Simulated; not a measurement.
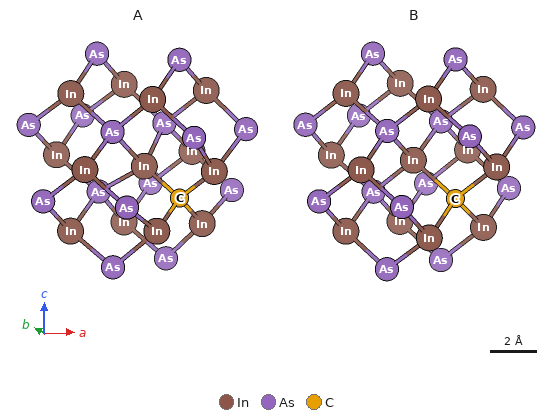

Two geometries of a defect cell of composition In32As31C, drawn at one scale. One is the start of a relaxation, the other its converged end. The picture is a ball-and-stick view of the atoms within 5.8 Å of the atom that moves most (axes of the cell of the calculation (origin shifted)), seen slightly off an axis.

Level of theory: DFT, PBEsol, PAW, plane waves. Set-up: plane-wave cutoff 420 eV; k-point mesh 1 × 1 × 1; mesh shifted by (0.25, 0.25, 0.25); collinear spin; atoms relaxed in a fixed cell; force threshold 0.03 eV/Å; at most 80 steps.

Q: Which one is relaxed?

A: Structure A is the relaxed one. Over 5 geometry steps the energy falls by 2.424 eV per cell of the calculation. Largest force component: 1.4 eV/Å at the start, 0.028 eV/Å at the end. The largest moves, 0.44 Å, are those of In atoms. By element the largest moves are In 0.44 Å, As 0.16 Å, C 0.02 Å. The lattice vectors keep their values. Near-neighbour distances that change, for instance: C–In 2.686 → 2.234 Å, C–In 2.659 → 2.233 Å, C–In 2.642 → 2.230 Å, As–In 2.573 → 2.697 Å. Among the angles between lasting bonds that change: In–As–In 107.3° → 118.1°, In–As–In 109.2° → 118.9°, As–In–As 110.5° → 101.0°. Cost: 25 s on 1 × NVIDIA GB300 Max-Q with 8 threads of Arm Neoverse-V2, peak memory 2.6 GiB.
